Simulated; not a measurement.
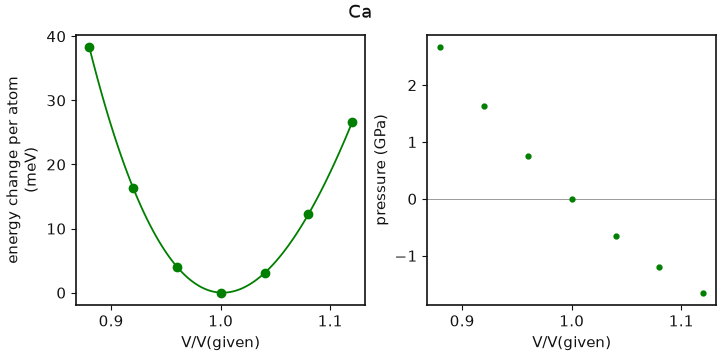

The picture above shows the energy change per atom and pressure against V/V(given) for Ca, space group P6/mmm (No. 191).

Cell as given: a = 6.201 Å, b = 6.201 Å, c = 3.701 Å, α = 90.00°, β = 90.00°, γ = 120.00°; 3 atoms.

Calculation: plane-wave DFT, scalar-relativistic PAW made under PBE with cores redone for the functional, no dispersion; the given relaxed cell is scaled uniformly, energy at zero smearing counts from the unscaled cell, pressure at the given Fermi-Dirac smearing is positive in compression. Level: PBEsol, no spin polarisation.

- wave cutoff: 420 eV
- smearing width: 0.1 eV
- k mesh: 7×7×10

V(given) is 41.09 Å³/atom.

Q: Give the fitted equation-of-state parameters.

A: A third-order Birch–Murnaghan fit gives V0 = 41.16 Å³/atom, B0 = 17.2 GPa.

Q: How does the pressure vary with V/V(given)?

A: It falls from 2.67 GPa at V/V(given) 0.88 to −1.65 GPa at 1.12, and changes sign near 1.00.

The computed values:

| V/V(given) | energy change per atom (meV) | pressure (GPa) |
| --- | --- | --- |
| 0.88 | 38.32 | 2.67 |
| 0.92 | 16.39 | 1.64 |
| 0.96 | 4.06 | 0.75 |
| 1.00 | 0.00 | 0.00 |
| 1.04 | 3.07 | −0.65 |
| 1.08 | 12.23 | −1.19 |
| 1.12 | 26.58 | −1.65 |

Timing: 7 timed runs behind this (PBEsol equation of state; inputs of 3 atoms) needed 2.8 to 6.4 s of wall time each (median 4.5 s), on 2 threads (processor not recorded). The program was a development build.
